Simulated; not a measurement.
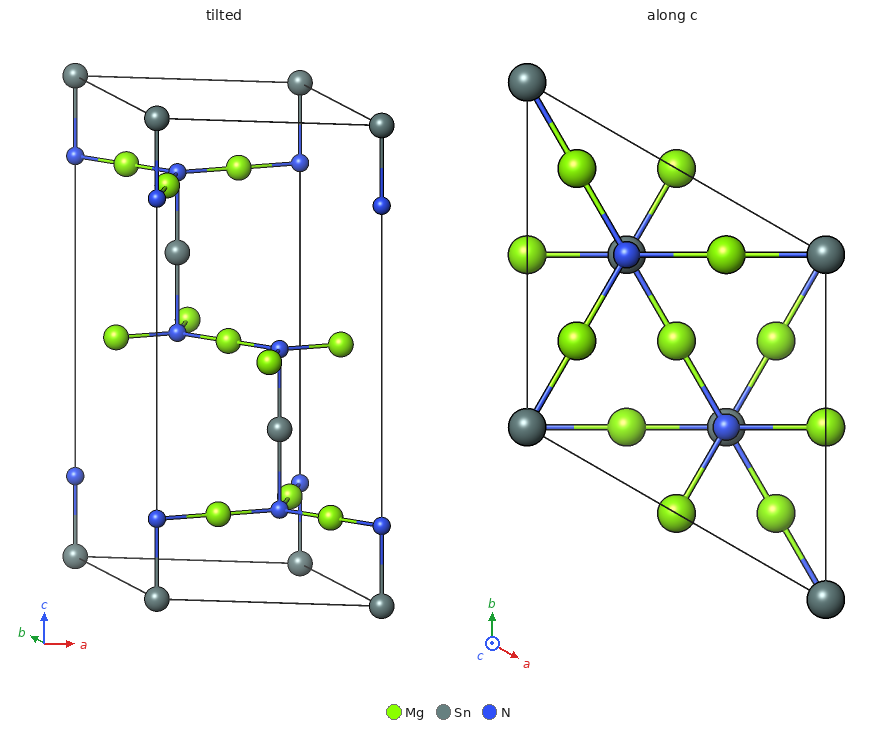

Structure drawing (ball-and-stick), viewed slightly off an axis and along the c axis. The conventional unit cell is outlined; an atom on or near a face, edge or corner is repeated at each equivalent position. Cell: a = 6.79 Å, b = 6.79 Å, c = 14.65 Å, α = 90.00°, β = 90.00°, γ = 120.00°.

The cell started as a structure type filled with these elements by a generator (whether the compound takes this form wasn't checked). Earlier steps of the study may have refined or changed the cell and positions. The program was used for an electronic-structure calculation on it.

Q: What is this?

A: The formula is Mg3SnN2. Space group R-3m (No. 166), lattice rhombohedral (trigonal R). With Z = 3, the cell contains 9 Mg, 3 Sn, 6 N. Mg bonds to two N in a linear arrangement at about 2.0 Å. Around each Sn lie two N in a linear arrangement at about 2.4 Å. N is surrounded by three Mg and one Sn (about 2.0 Å to Mg, 2.4 Å to Sn). The bonds build a three-dimensional framework.

The calculation used DFT PBE, scalar-relativistic, plane waves, PAW, with a basis cut at 420 eV, k-points about 0.19 Å⁻¹ apart, Gaussian smearing of 0.1 eV, no spin polarisation.

Q: Classify it as metallic or gapped, with the value.

A: No gap: in this calculation bands cross the Fermi level.

Q: What does a Bader analysis give?

A: Mg +1.57 e; Sn -0.38 e; N -2.17 e.

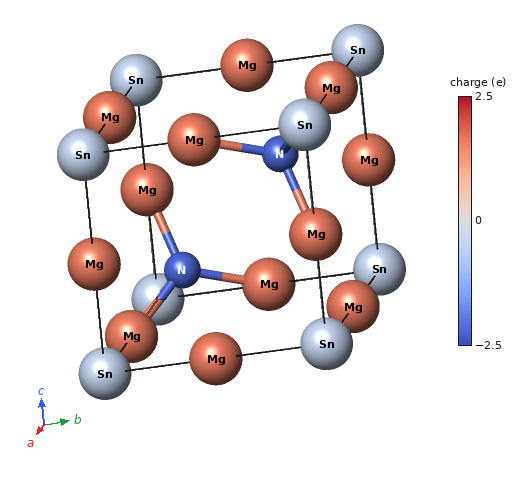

The atoms coloured by those charges. The run's cell of 6 atoms is drawn, so axes and origin can differ from the first picture.

Q: Are forces and stress small enough to call this relaxed?

A: Yes. All forces vanish to within 0.01 eV/Å. The pressure is 0.0 GPa, close to zero.

Cost: the PBE single point behind this (6 atoms in its input) took 2.8 min (wall time) on one thread of Intel Xeon Platinum 8259CL (Skylake/Cascade Lake), with a peak memory of 0.79 GiB. Command: `dft run input.yaml --threads 1 --pin off --max-ram 2560MiB --backend cpu --events-out ev --progress --plain --runs-dir out`. The host was shared with other jobs. The program was a development build.
